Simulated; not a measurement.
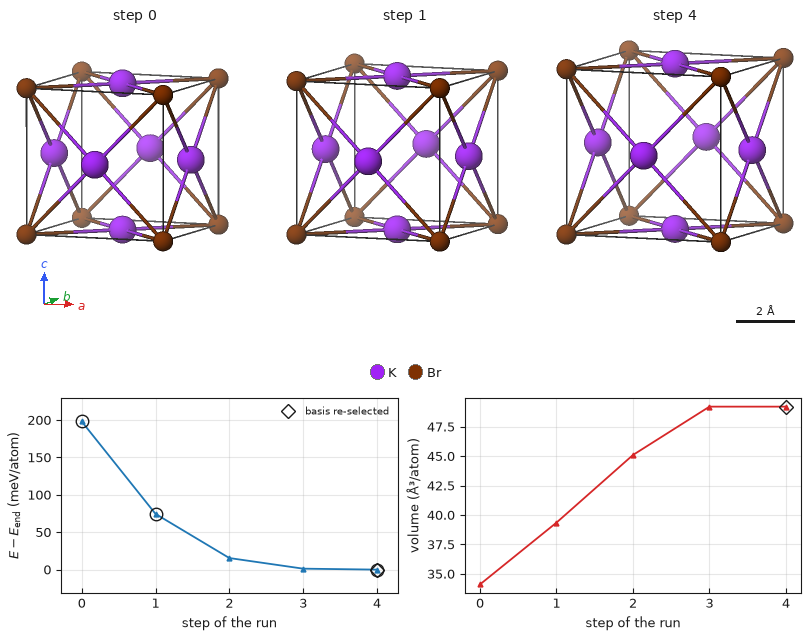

Frames of a relaxation of solid K₃Br (built on the Cu3Au (L1_2)_221 type) (coarse preliminary run), marked on the history of the run. A ball-and-stick model of the cell of the calculation, seen slightly off an axis.

Case: Cu3Au (L1_2) type (Pm-3m, No. 221).

These are results of an electronic-structure code, DFT r2SCAN, scalar-relativistic, plane waves, PAW, not measurements. Settings: plane-wave cutoff 500 eV; k-point mesh 4 × 4 × 4; occupations gaussian; smearing width 0.1 eV; no spin polarisation; cell and atoms relaxed; force threshold 0.04 eV/Å; at most 70 steps.

What happens along the run?

Answer. After 3 accepted moves (4 points after the start) the energy has fallen by 198 meV per atom. All forces vanish by symmetry, so only the cell relaxes. The pressure goes from 5.29 to 0.24 GPa. The SCF was repeated once at an unchanged geometry on a basis and grid sized afresh for the cell, which shifted the energy by 1.3 meV per atom at most. No atom moves by more than 0.005 Å relative to the cell. The drawn cell changes as follows: a = b = c 5.148 → 5.817 Å (+13.0 %); the volume changes by +44.3 %. Among the contacts that change: Br–K 3.640 → 4.113 Å. The space group stays Pm-3m (No. 221). Energy changes below include the shifts from bases selected anew. From step 0 to 1: volume +15.4 %, energy −124 meV per atom. From step 1 to 4: volume +25.0 %, energy −74.5 meV per atom.

| step | E − E(0), meV/atom | pressure, GPa | volume, Å³/atom | note |
| --- | --- | --- | --- | --- |
| 0 | 0.00 | 5.29 | 34.106 |  |
| 1 | -123.61 | 2.55 | 39.355 |  |
| 2 | -182.66 | 0.93 | 45.101 |  |
| 3 | -196.87 | 0.25 | 49.209 |  |
| 4 | -198.15 | 0.24 | 49.209 | same geometry, new basis |

Time and hardware: the r2SCAN cell relaxation behind this (4 atoms in its input) took 36 s of wall time on one thread of Arm Neoverse V1, with a peak memory of 0.76 GiB. The command was `dft run input.yaml --threads 1 --pin off --max-ram 2560MiB --backend cpu --events-out ev --progress --plain --runs-dir out`. The host was shared, and the program was a development build.
